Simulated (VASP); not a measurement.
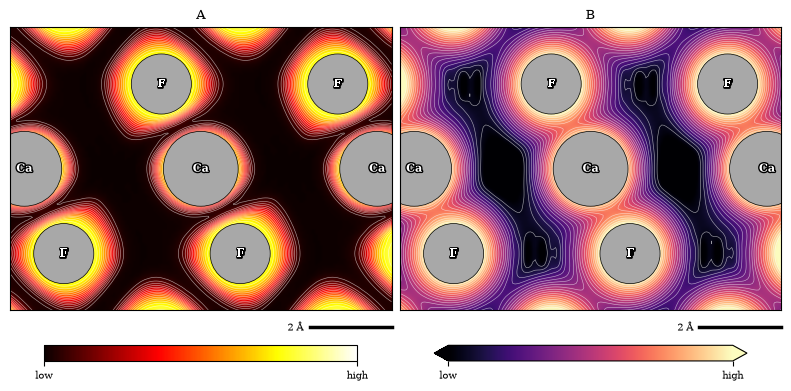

CaF₂: 2 fields on the (110) plane of the conventional cell, with unlabelled colour scales. Grey discs cover the atomic cores.

Space group P-3m1; a generated structure, not necessarily the stable one.

The calculation used Kohn-Sham DFT of a periodic cell, PBE with D3(BJ), VASP PAW PBE potentials, recommended (VASP).

Question: The panels show electron localisation function and valence pseudo-density in some order. Assign them.

Answer: Panel A: electron localisation function. Panel B: valence pseudo-density. From the grid: Ca–F (2.28 Å): ρ at the midpoint is about 0.28 e/Å³; the ELF peaks at about 0.80 in the valence shell of F, 0.6 Å from its nucleus, and drops to about 0.05 between the two atoms (a closed-shell, largely ionic contact).

Time and hardware: the PBE+D3(BJ) single point behind this (3 atoms in its input) took 18 s of wall time on one MPI rank of AMD EPYC 9R45 (Zen 5). The command was `mpirun -np 1 vasp_std > vasp.out`. The host was shared, so the time is rough.
